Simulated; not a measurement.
Structure data:

```
CELL_PARAMETERS angstrom
3.81720 0.00000 0.00000
-1.90860 3.30579 0.00000
0.00000 0.00000 6.16671
ATOMIC_POSITIONS crystal
Sn 0.00000 0.00000 0.00000
Se 0.33333 0.66667 0.25733
Se 0.66667 0.33333 0.74267
```

What would you see if this were drawn?

The structure is one of SnSe2. Space group P-3m1 (No. 164), lattice primitive hexagonal. The structure is of the kind named cadmium iodide (CdI₂, 1T) type. Cell content 1 Sn, 2 Se; Z = 1. Around each Sn lie six Se in an octahedral arrangement at 2.72 Å. The neighbours of Se are three Sn in a trigonal pyramidal arrangement at 2.72 Å. The contacts within bonding distance build SnSe2 layers parallel to (001).

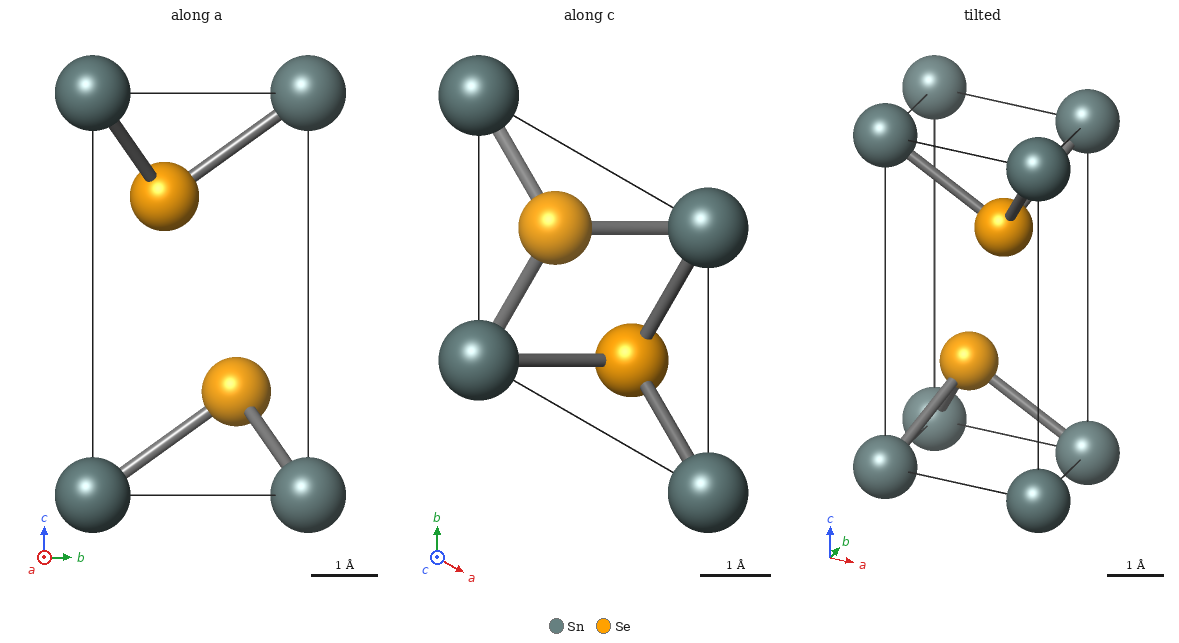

The structure above is drawn in ball-and-stick style and viewed along the a axis, along the c axis and slightly off an axis. The lines enclose the conventional unit cell; boundary atoms appear with their images.

Origin of the cell: a structure type known for this compound. The atoms were relaxed in a fixed cell with DFT PBEsol, scalar-relativistic, plane waves, PAW.

The PBEsol relaxation behind this (3 atoms in its input) took 6.2 s (wall time) on 4 threads of Arm Neoverse V1, with a peak memory of 0.46 GiB. Command: `dft run input.yaml --threads 4 --pin off --max-ram 8192MiB --backend cpu --events-out ev --progress --plain --runs-dir out`. The host was shared, so the time is rough. The program was a development build.
